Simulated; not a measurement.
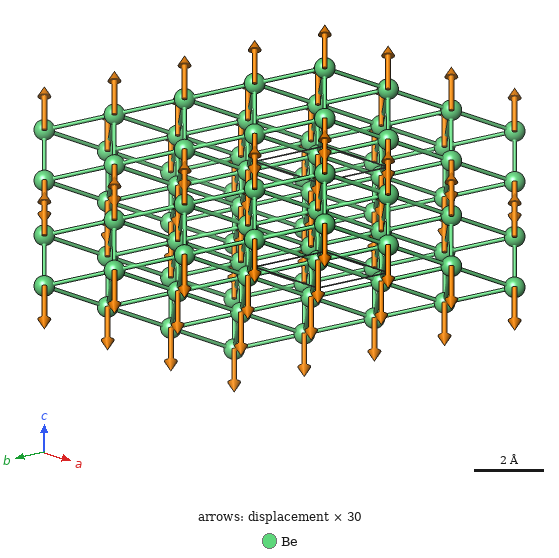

This is a relaxation of crystalline Be (a generated structure, set up in P6/mmm) (coarse preliminary run). The starting structure is drawn; orange arrows show the displacements (the part carried along by the change of the cell is left out), 30 times their true length.

Style: ball-and-stick. Shown: the cell of the calculation, repeated 3 × 4 × 2 with one cell outlined, from a free direction.

The calculation used an electronic-structure code, DFT PBE, scalar-relativistic, plane waves, PAW. (plane-wave cutoff 420 eV; k-point mesh 12 × 12 × 6; occupations gaussian; smearing width 0.1 eV; no spin polarisation; cell and atoms relaxed; force threshold 0.04 eV/Å; at most 70 steps)

Question: What did the optimiser do to the structure, and how much energy did it gain?

Answer: The largest moves relative to the cell, 0.048 Å, are those of Be atoms. The volume changes by +28.9 %, with a = b 2.242 → 2.145 Å (−4.4 %), c 3.474 → 4.895 Å (+40.9 %). Among the contacts that change: Be–Be 1.669 → 2.447 Å, Be–Be 1.805 → 2.447 Å, Be–Be 2.242 → 2.145 Å. The space group stays P6/mmm (No. 191). After 10 accepted moves (12 points after the start) the energy has fallen by 1.500 eV per cell of the calculation. The largest force component goes from 2.1 to under 0.0001 eV/Å. The pressure goes from 33.64 to 0.04 GPa. At 2 points the geometry stayed and the basis and grid were re-selected for the new cell (energy shift of 13.8 meV per cell of the calculation at most each time). The run took 17 s on 1 thread of Arm Neoverse N1 (shared host), peak memory 0.26 GiB.
